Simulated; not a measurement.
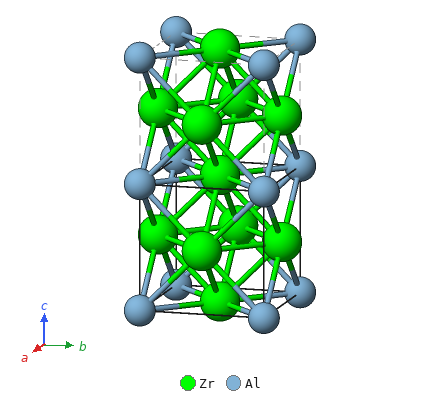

Zr₃Al (Pm-3m, No. 221): the geometry given to an electronic-structure calculation, possibly off equilibrium.

```cif
data_structure
_symmetry_space_group_name_H-M 'Pm-3m'
_symmetry_Int_Tables_number 221
_cell_length_a 4.3295
_cell_length_b 4.3295
_cell_length_c 4.3295
_cell_angle_alpha 90.000
_cell_angle_beta 90.000
_cell_angle_gamma 90.000
_cell_volume 81.16
loop_
_atom_site_label
_atom_site_type_symbol
_atom_site_symmetry_multiplicity
_atom_site_Wyckoff_symbol
_atom_site_fract_x
_atom_site_fract_y
_atom_site_fract_z
_atom_site_occupancy
Zr1 Zr 3 c 0.00000 0.50000 0.50000 1
Al1 Al 1 a 0.00000 0.00000 0.00000 1
```

What will a Z-contrast image along [111] show? Simulation: incoherent imaging, intensity Z^1.7 per atom, probe width 0.87 Å, thin sample. The probe carries 25 % of its weight in a tail 2.5 times as wide. Shot noise was added.

The columns repeat on a hexagonal net with a repeat of 3.54 Å (plane group p6mm). The brightest columns hold 1 Zr per repeat; in falling brightness follow 1 Al (about 10 %). Brightness is counted from the darkest point of the image. The shortest distance between visible columns is 1.77 Å in projection. Along the beam the structure repeats every 7.50 Å (by the cell; the image doesn't show it).

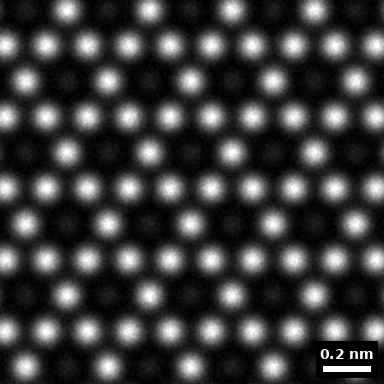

The simulated image.

Run time: the PBEsol single point behind this (4 atoms in its input) took 6.6 s of wall time on 4 threads (processor not recorded). The program was a development build.
